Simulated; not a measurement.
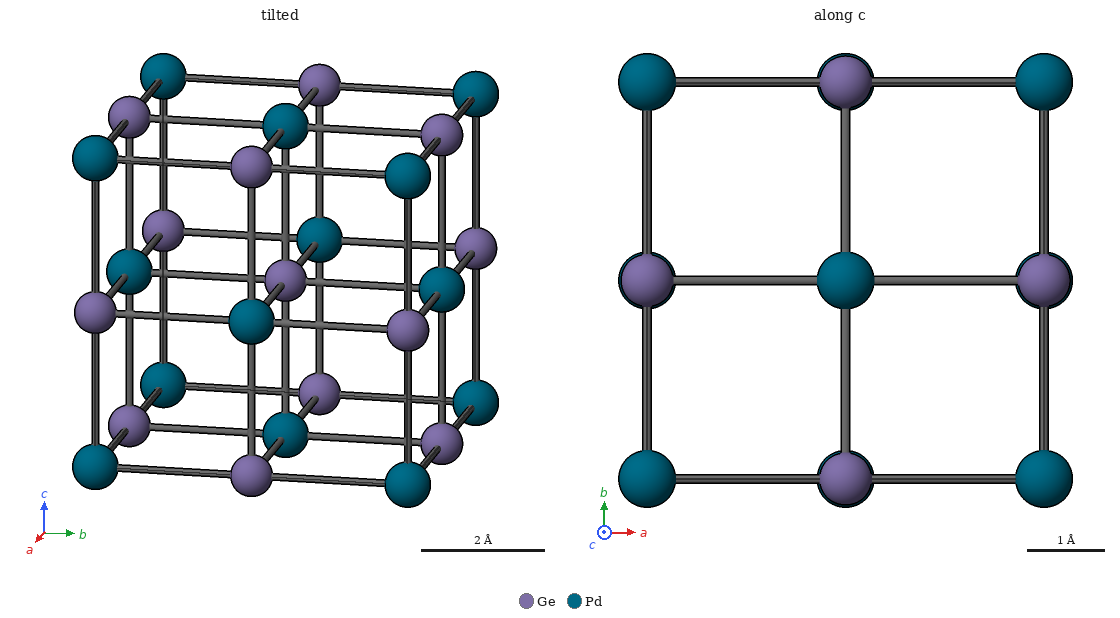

Drawn in the ball-and-stick manner and seen slightly off an axis and along the c axis. The parallelepiped is the conventional unit cell. Cell: a = 5.21 Å, b = 5.21 Å, c = 5.21 Å, α = 90.00°, β = 90.00°, γ = 90.00°.

Origin of the cell: a structure type filled with these elements by a generator (whether the compound takes this form wasn't checked). Earlier steps of the study may have refined or changed the cell and positions. An electronic-structure calculation with the program was run on it.

Caption:

Chemical formula GePd. Its lattice is face-centred cubic, its space group Fm-3m (No. 225). It belongs to the family called rock salt (NaCl type). The cell has 8 atoms, namely 4 Ge, 4 Pd. Ge bonds to six Pd in an octahedral arrangement at about 2.6 Å. Each Pd has six Ge in an octahedral arrangement at about 2.6 Å. The bonds build a three-dimensional framework.

Setup: unnamed code, DFT PBE, scalar-relativistic, plane waves, PAW; wavefunction cutoff 420 eV, k-points about 0.12 Å⁻¹ apart, Gaussian smearing of 0.1 eV, no spin polarisation.

Predict the gap.

No gap: in this calculation bands cross the Fermi level.

How charged are the atoms, by the Bader scheme?

Ge +0.39 e; Pd -0.39 e.

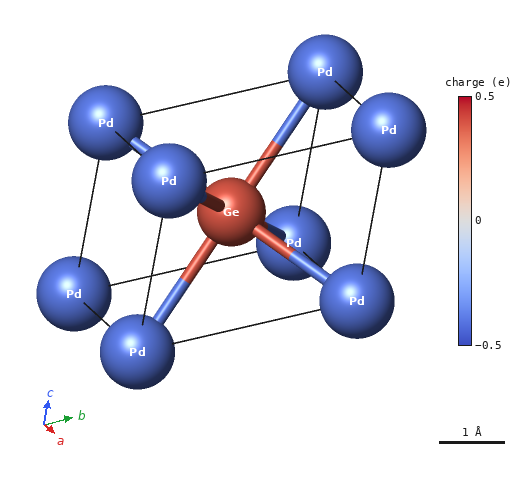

The atoms coloured by those charges. The run's cell of 2 atoms is drawn, so axes and origin can differ from the first picture.

Do the forces and the stress vanish for this geometry?

Yes. All forces vanish to within 0.01 eV/Å. The pressure is 0.0 GPa, close to zero.

Timing: the PBE single point behind this (2 atoms in its input) took 46 s of wall time on one thread of Intel Xeon Platinum 8259CL (Skylake/Cascade Lake), with a peak memory of 0.49 GiB. The command was `dft run input.yaml --threads 1 --pin off --max-ram 2560MiB --backend cpu --events-out ev --progress --plain --runs-dir out`. The host was shared, so the time is rough. The program was a development build.
